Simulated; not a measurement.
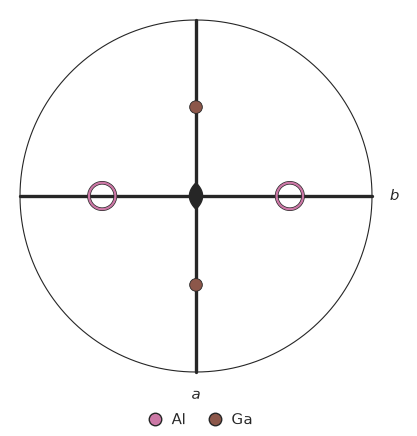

Crystal: AlGaN2, the end point of a relaxation with DFT, PBE, plane waves, PAW; the starting structure was generated, so it need not be a known form of this composition. Directions from one nitrogen atom at (0, 1/2, 0.238) to its bonded neighbours, in stereographic projection down c (filled: above the plane of the page or in it, open: below). The drawing is computed from the coordinates (standard cell, symmetry found to 0.002 Å).

Neighbours are counted up to 2.34 Å for Al, 2.35 Å for Ga. The symmetry elements of the site are drawn in: heavy lines are mirror planes (a heavy rim: a mirror in the plane of the page); lens, triangle, square and hexagon are 2-, 3-, 4- and 6-fold axes, a lens in an open square is −4, a triangle in an open hexagon −6; thin dashed diameters join the ends of axes that lie in the page; a small open circle marks inversion.

```yaml
crystal:
  lattice:
    - [3.16822, 0.00000, 0.00000]
    - [0.00000, 3.16822, 0.00000]
    - [0.00000, 0.00000, 4.46310]
  atoms:
    - { symbol: Al, position: [0.00000, 0.00000, 0.00000] }
    - { symbol: N, position: [0.00000, 0.50000, 0.23828] }
    - { symbol: Ga, position: [0.50000, 0.50000, 0.50000] }
    - { symbol: N, position: [0.50000, 0.00000, 0.76172] }
```

Q: How many neighbours are there, and at what angles?

A: 4: 2 Al at 1.91 Å, 2 Ga at 1.97 Å. Angles between bonds: 107° (1×), 109° (4×), 112° (1×).

Q: What is the site's symmetry in the crystal?

A: Point group mm2 (C2v), order 4: one twofold axis, two mirror planes. In No. 115, P-4m2 this is Wyckoff position 2g.

Time and hardware: the PBE relaxation behind this (4 atoms in its input) took 16 s of wall time on 2 threads of Arm Neoverse V2. The command was `dft run input.yaml --threads 2 --pin off --max-ram 2211MiB --backend cpu --events-out ev --progress --plain --runs-dir out`. The host was shared, so the time is rough. The program was a development build.
